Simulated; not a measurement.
Run report: PtS, single-point calculation (part 1 of 3)

PtS (4 atoms in the cell), computed with DFT PBEsol+U, scalar-relativistic, plane waves, PAW, Ueff = 7 eV on Pt atom 1 d; Ueff = 7 eV on Pt atom 3 d, spin-polarised.

The structure was built on a prototype by a generator; it need not be a known phase. It belongs to a series of runs on one base structure; here: ferromagnetic start, free, natural orbitals of the symmetric run filled by rank. Figures and captions count atoms from 1; the log counts them from 0 in places.

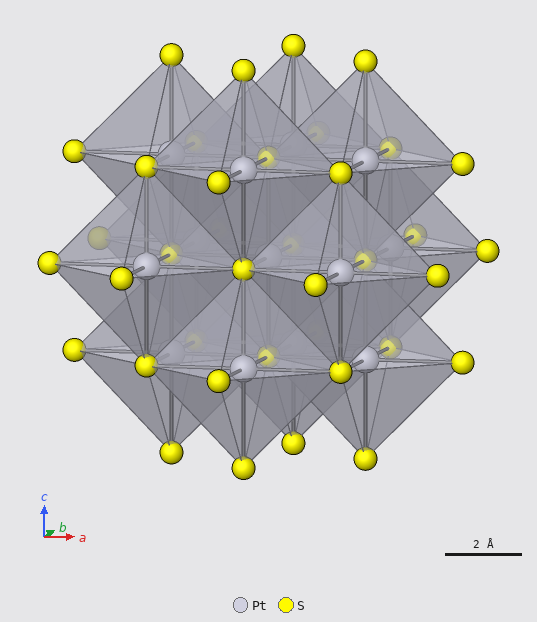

Figure 1. The input geometry (polyhedral view of the cell 2 times as large as that of the calculation, set on its symmetry axes, seen slightly off an axis; polyhedra are completed across the faces of the cell).

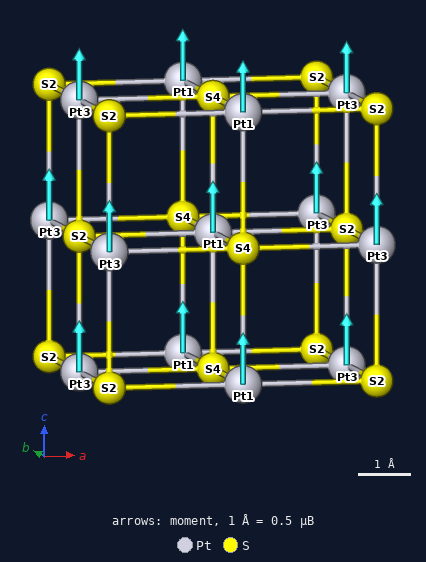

Figure 2. Magnetic moments of the sites as teal arrows (ball-and-stick view of the cell 2 times as large as that of the calculation, set on its symmetry axes, seen slightly off an axis; atoms are numbered from 1 in the order of the input); small moments hardly show. The run is collinear, so the axis drawn is arbitrary. Site moments: Pt1, Pt3 (0.52 μB). They are counted near the atoms and needn't add up to the moment of the cell.

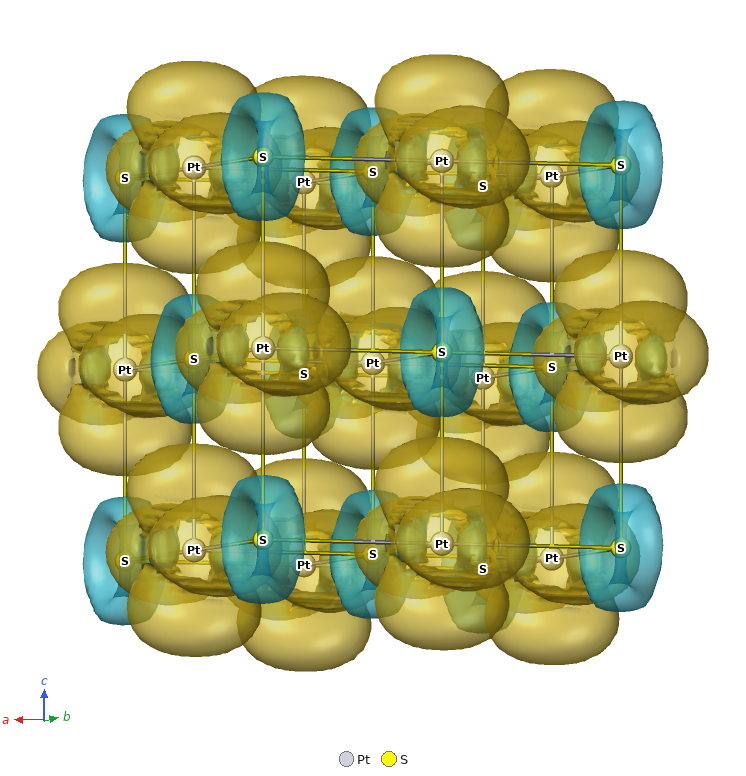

Figure 3. Isosurfaces of the spin density (up minus down) at +0.008 (yellow) and −0.008 e/Å³ (cyan), seen at an oblique angle. Sticks mark near contacts. The outline is the cell set on symmetry axes. The cell of the calculation (4 atoms) carries 1.1 μB net. In a PAW calculation such maps are meaningful between the atoms, not at the nuclei.

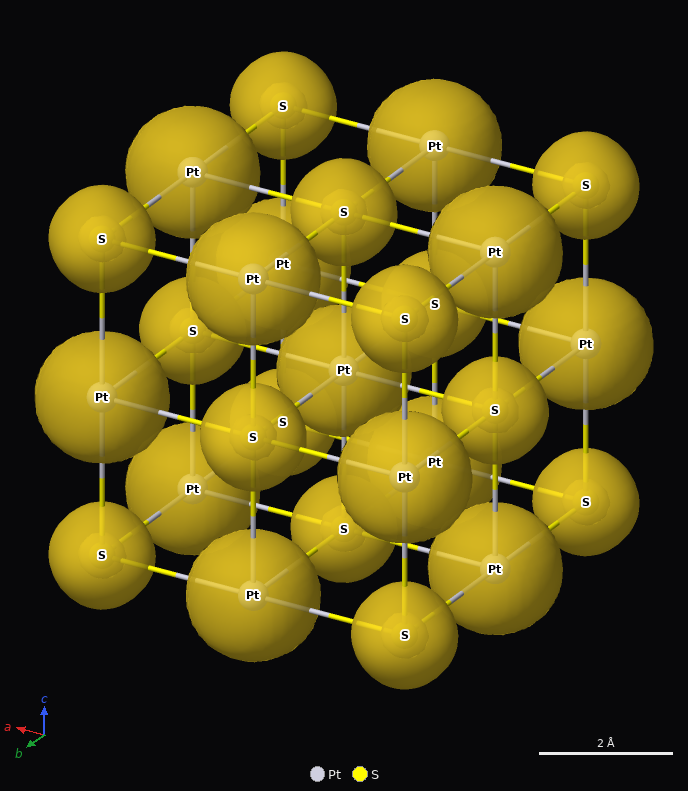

Figure 4. Isosurface of the valence pseudo-density at 0.8 e/Å³ (yellow), seen at an oblique angle. Sticks mark near contacts. The outline is the cell set on symmetry axes. At this value the density breaks into separate islands; it holds about 65 % of the electrons treated as valence (semicore included). It is pinched off along the Pt–S (2.67 Å) contacts. On the grid the lowest density along these lines, outside the cores, is 0.38 e/Å³ (Pt–S, 2.67 Å).

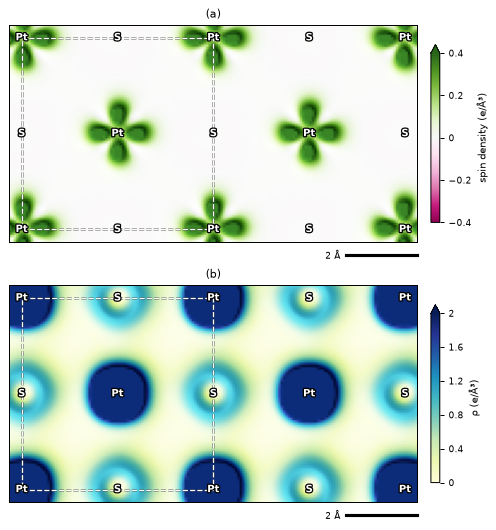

Figure 5. (a) spin density (up minus down); (b) valence pseudo-density on the (100) plane of the conventional cell. Atoms in the plane: Pt and S. Pt–S (2.67 Å): ρ at the midpoint is about 0.36 e/Å³. Away from the nuclei the density in this plane falls to 0.09 e/Å³ at its lowest. The cell of the calculation (4 atoms) carries 1.1 μB net.

These pictures come from the run below.

### The input
```yaml
crystal:
  lattice:
    - [0.0, 2.66755018, 2.66755018]
    - [5.33510036, 2.66755018, 2.66755018]
    - [5.33510036, 5.33510036, 0.0]
  atoms:
    - { symbol: Pt, position: [0.5, 0.5, 0.0], spin: 2.0 }
    - { symbol: S, position: [0.0, 0.0, 0.0] }
    - { symbol: Pt, position: [0.5, 0.5, 0.5], spin: 2.0 }
    - { symbol: S, position: [0.0, 0.0, 0.5] }
basis:
  ecutwfc: 420
  ecutrho_ratio: 4
kpoints:
  mp_grid: { grid: [6, 6, 6] }
hamiltonian:
  xc: pbesol
  hubbard:
    sites:
      - { site: 0, l: d, u_eff: 7.0, starting_ns: [{ spin: up, occupation_matrix: s0up }, { spin: down, occupation_matrix: s0down }] }
      - { site: 2, l: d, u_eff: 7.0, starting_ns: [{ spin: up, occupation_matrix: s2up }, { spin: down, occupation_matrix: s2down }] }
    occupation_matrices:
      s0up:
        matrix:
          - [0.97, 0.0, 0.0, 0.0, 0.0]
          - [0.0, 0.97, 0.0, 0.0, 0.0]
          - [0.0, 0.0, 0.97, 0.0, 0.0]
          - [0.0, 0.0, 0.0, 0.97, 0.0]
          - [0.0, 0.0, 0.0, 0.0, 0.97]
      s0down:
        matrix:
          - [0.02, 0.0, 0.0, 0.0, 0.0]
          - [0.0, 0.97, 0.0, 0.0, 0.0]
          - [0.0, 0.0, 0.97, 0.0, 0.0]
          - [0.0, 0.0, 0.0, 0.02, 0.0]
          - [0.0, 0.0, 0.0, 0.0, 0.97]
      s2up:
        matrix:
          - [0.97, 0.0, 0.0, 0.0, 0.0]
          - [0.0, 0.97, 0.0, 0.0, 0.0]
          - [0.0, 0.0, 0.97, 0.0, 0.0]
          - [0.0, 0.0, 0.0, 0.97, 0.0]
          - [0.0, 0.0, 0.0, 0.0, 0.97]
      s2down:
        matrix:
          - [0.02, 0.0, 0.0, 0.0, 0.0]
          - [0.0, 0.97, 0.0, 0.0, 0.0]
          - [0.0, 0.0, 0.97, 0.0, 0.0]
          - [0.0, 0.0, 0.0, 0.02, 0.0]
          - [0.0, 0.0, 0.0, 0.0, 0.97]
    ns_hold: { iters: 10 }
scf:
  occupations: { method: gaussian, width: 0.05 }
  lower_state_search: "off"
  max_iter: 150
output:
  forces: true
  stress: true
  eigenvalues: true
  populations: true
  hubbard: { sites: [{ site: 0, l: d }, { site: 2, l: d }] }
  write_density: true
  write_potential: true
  elf: true
  volumetric_format: npy
magnetization:
  spin_polarized: true
```

Run as:
```bash
dft run input.yaml --threads 2 --pin off --max-ram 3072MiB --backend cpu --events-out ev --progress --plain --runs-dir out
```

### What the program printed
```
basis.fft_grid_basis auto: the FFT boxes are laid along the combinations [[1, 0, 0], [-1, 1, 0], [0, -1, 1]] of the cell's own vectors, 3.772, 5.335 and 3.772 Å long. The dense box has 27×36×27 points. Along the cell's own vectors, as sized, it would have 27×45×54, 2.50 times as many. Of the 32 symmetry operations that the crystal satisfies within crystal.symmetry.tolerance (time reversal apart; of a slab, those that keep its plane) the dense box along the cell's own vectors carries 4, and the one as laid loses 2 of those. basis.fft_grid_basis: typed keeps the cell's own vectors: state it where this run's energies or levels are differenced outside the engine with another run's, or held beside a run that keeps those vectors. Those combinations have planes normal to reciprocal vector 3, as the cell's own vectors have. Each planar average written beside output.write_density, output.write_potential has a row for each plane of the box: 27. The volumetric files lie along those combinations, not along the cell's own vectors: a cube or XSF file states them, and fields.json those of NumPy files.
Pt: projections on atomic orbitals take those of the free atom [Kr 4d10 4f14] 5s2 5p6 5d9 6s1, of charge +0.00 (hamiltonian.pseudopotentials.projection_atoms); the dataset's partial waves leave at most 9.1e-5 of an orbital's norm unspanned inside its sphere
S: projections on atomic orbitals take those of the free atom [Ne] 3s2 3p4, of charge +0.00 (hamiltonian.pseudopotentials.projection_atoms); the dataset's partial waves leave at most 1.6e-7 of an orbital's norm unspanned inside its sphere
Engine: dft, aarch64-unknown-linux-gnu
Pseudopotentials: kind: paw
Pseudopotential: Pt, paw, valence charge 18, recommended cutoff 420 eV (normal), Pt.paw
Pseudopotential: S, paw, valence charge 6, recommended cutoff 420 eV (normal), S.paw
Functional definition: PBEsol
  exchange = pbesol_x
  correlation = pbesol_c
Crystal: 4 atoms, lattice volume = 75.927 Å³
Basis set: ecut = 420 eV, 1465 PW (Γ), FFT grids on a1, −a1+a2, −a2+a3, exchange–correlation on 54×72×54 points (8 copies of the dense FFT grid, shifted against one another)
Bands: 32, of which v1, the nominal top of the filled ones, is band 24 counted from 1 (23 counted from 0)
Symmetry: 32 space group operations
Space group: Fm-3m (ITA 225), of the structure as read, at distance tolerance 4.2e-5 Å
Magnetic group: BNS 225.116 (UNI 1618), of the structure as read, at distance tolerance 4.2e-5 Å
k-points: 40 of 216
Non-local potential: Pt, projectors of the file, l = 0: 3, l = 1: 2, l = 2: 2, l = 3: 1
Non-local potential: S, projectors of the file, l = 0: 2, l = 1: 2, l = 2: 2
PAW form: soft (Blöchl's): semilocal exchange-correlation on the pseudo side does not see the compensation charge
PAW frozen core: Pt, regenerated for the run's functional, and the local potential with it (the file was generated under x = pbe(κ = 0.804, μ = 0.2195149727645171), c = pbe(β = 0.06672455060314922))
PAW frozen core: S, regenerated for the run's functional, and the local potential with it (the file was generated under x = pbe(κ = 0.804, μ = 0.2195149727645171), c = pbe(β = 0.06672455060314922))
PAW one-centre angular grid: Pt, 590 points (default); XC on 64 Gauss nodes
PAW one-centre angular grid: S, 110 points (default); XC on 64 Gauss nodes
Initial density: superposition of atomic densities (chi_scale 0.1, normalization cell)
Starting moments: Σ|m| = 4 μB on 2 of 4 sites
Initial wavefunctions: pseudopotential atomic-orbital guess
Functional: x = pbesol(κ = 0.804, μ = 0.12345679012345678), c = pbesol(β = 0.046)
```

Timing: the run behind this (4 atoms in its input) took 2.6 min (wall time) on 2 threads of Arm Neoverse N1, with a peak memory of 0.74 GiB. The host was shared, and the program was a development build.
